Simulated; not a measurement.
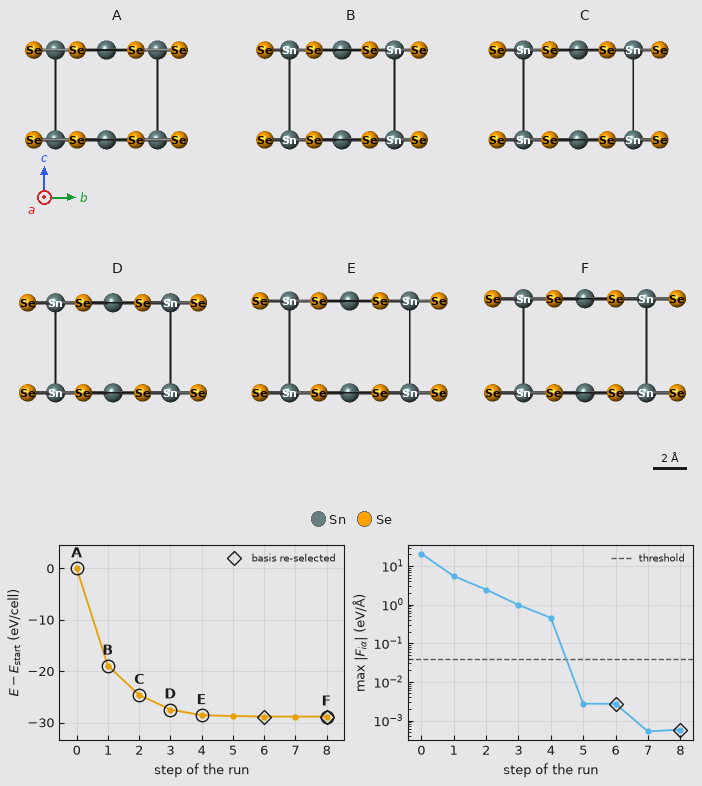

Frames of a relaxation of a crystal of SnSe2 (a generated structure, set up in P4/mmm) (coarse preliminary run), marked on the history of the run. The picture is a ball-and-stick view of the cell of the calculation, seen along the a axis.

Computed with DFT PBE, scalar-relativistic, plane waves, PAW.

Input file:
```yaml
crystal:
  lattice:
    - [6.18405999, 0.0, 0.0]
    - [0.0, 6.18405999, 0.0]
    - [0.0, 0.0, 5.44476463]
  atoms:
    - { symbol: Sn, position: [0.0, 0.0, 0.0] }
    - { symbol: Sn, position: [0.5, 0.5, 0.0] }
    - { symbol: Se, position: [0.21203421, 0.21203421, 0.0] }
    - { symbol: Se, position: [0.78796579, 0.78796579, 0.0] }
    - { symbol: Se, position: [0.78796579, 0.21203421, 0.0] }
    - { symbol: Se, position: [0.21203421, 0.78796579, 0.0] }
basis:
  ecutwfc: 420
kpoints:
  mp_grid: { grid: [4, 4, 4] }
hamiltonian:
  xc: pbe
scf:
  occupations: { method: gaussian, width: 0.1 }
  lower_state_search: "off"
output:
  forces: true
  stress: true
  eigenvalues: true
relax:
  adjacent_minimum: "off"
  f_tol: 0.04
  max_steps: 70
  cell: { stress_tol: 0.4 }
```

Command:
```bash
dft run input.yaml --threads 1 --pin off --max-ram 2560MiB --backend cpu --events-out ev --progress --plain --runs-dir out
```

What happens along the run?

Answer. The energy falls by 28.841 eV per cell of the calculation in 6 accepted moves (8 points after the start). The largest force component goes from 21 to 0.00058 eV/Å. Pressure: 67.09 GPa at the start and 0.07 GPa at the end. The SCF was repeated twice at an unchanged geometry on a basis and grid sized afresh for the cell, which shifted the energy by 0.122 eV per cell of the calculation at most. The largest moves relative to the cell, 0.40 Å, are those of Se3, Se4, Se5 and Se6. Se4 goes along [−1 −1 0]. Sn stays in place. Cell: a = b 6.184 → 7.453 Å (+20.5 %), c 5.445 → 5.705 Å (+4.8 %). Volume +52.2 %. Near-neighbour distances that change, for instance: Se3–Se5 2.622 → 3.727 Å, Sn1–Se3 1.854 → 2.635 Å, Sn2–Se3 2.518 → 2.635 Å. The space group stays P4/mmm (No. 123). Energy changes below include the shifts from bases selected anew. From step 0 to 1: Se atoms move most (0.20 Å), volume +5.8 %, energy −18.932 eV per cell of the calculation. From step 1 to 2: Se atoms move most (0.04 Å), volume +9.8 %, energy −5.695 eV per cell of the calculation. From step 2 to 3: Se atoms move most (0.03 Å), volume +9.6 %, energy −2.832 eV per cell of the calculation. From step 3 to 4: Se atoms move most (0.03 Å), volume +11.3 %, energy −1.108 eV per cell of the calculation. From step 4 to 8: Se atoms move most (0.06 Å), volume +7.4 %, energy −0.274 eV per cell of the calculation.

| step | E − E(0), meV/atom | largest force component, eV/Å | pressure, GPa | volume, Å³/atom | note |
| --- | --- | --- | --- | --- | --- |
| 0 | 0.00 | 20.8589 | 67.09 | 34.704 |  |
| 1 | -3155.38 | 5.4949 | 32.52 | 36.714 |  |
| 2 | -4104.50 | 2.4594 | 17.18 | 40.307 |  |
| 3 | -4576.49 | 0.9816 | 7.64 | 44.189 |  |
| 4 | -4761.20 | 0.4560 | 1.96 | 49.174 |  |
| 5 | -4785.97 | 0.0027 | -0.27 | 52.113 |  |
| 6 | -4806.24 | 0.0027 | 0.30 | 52.113 | same geometry, new basis |
| 7 | -4806.82 | 0.0005 | 0.07 | 52.819 |  |
| 8 | -4806.88 | 0.0006 | 0.07 | 52.819 | same geometry, new basis |

Limits of the set-up: without a dispersion correction the spacing of layers or molecules that only dispersion holds together is unreliable.

Timing: a run of the PBE cell relaxation behind this (6 atoms in its input) took 3 min on one thread of Arm Neoverse V2, with a peak memory of 0.62 GiB. The host was shared with other jobs. The program was a development build.
